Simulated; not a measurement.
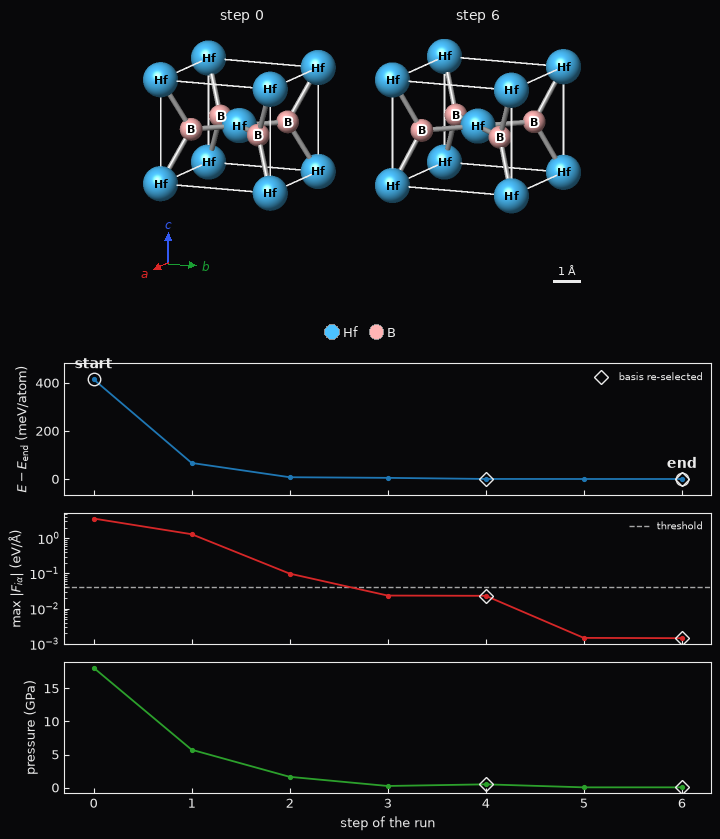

First and last geometry of a relaxation of crystalline HfB2 (a generated structure, set up in P4/mmm) (coarse preliminary run), with the history of the run. The picture is a ball-and-stick view of the cell of the calculation, seen slightly off an axis.

Level of theory: DFT PBE, scalar-relativistic, plane waves, PAW. Set-up: plane-wave cutoff 420 eV; k-point mesh 4 × 4 × 4; occupations gaussian; smearing width 0.1 eV; no spin polarisation; cell and atoms relaxed; force threshold 0.04 eV/Å; at most 70 steps.

### Read the history and describe the run.

It converged. After 4 accepted moves (6 points after the start) the energy has fallen by 415 meV per atom. Largest force component: 3.6 eV/Å at the start, 0.0015 eV/Å at the end. Pressure: 18.13 GPa at the start and 0.04 GPa at the end. At 2 points the geometry stayed and the basis and grid were re-selected for the new cell (energy shift of 4.6 meV per atom at most each time). The largest moves relative to the cell, 0.16 Å, are those of B atoms. Hf stays in place. The volume changes by +19.5 %, with a = b 4.586 → 4.973 Å (+8.4 %), c 4.062 → 4.126 Å (+1.6 %). Some distances before and after: B–Hf 1.983 → 2.311 Å, B–B 1.781 → 1.706 Å. Among the angles between lasting bonds that change: Hf–B–Hf 116.4° → 119.4°. The space group stays P4/mmm (No. 123). The run took 31 s on 1 thread of Arm Neoverse V1 (shared host), peak memory 0.39 GiB.

Limits of the set-up: the k-point mesh may be coarse for a cell with partly filled bands.
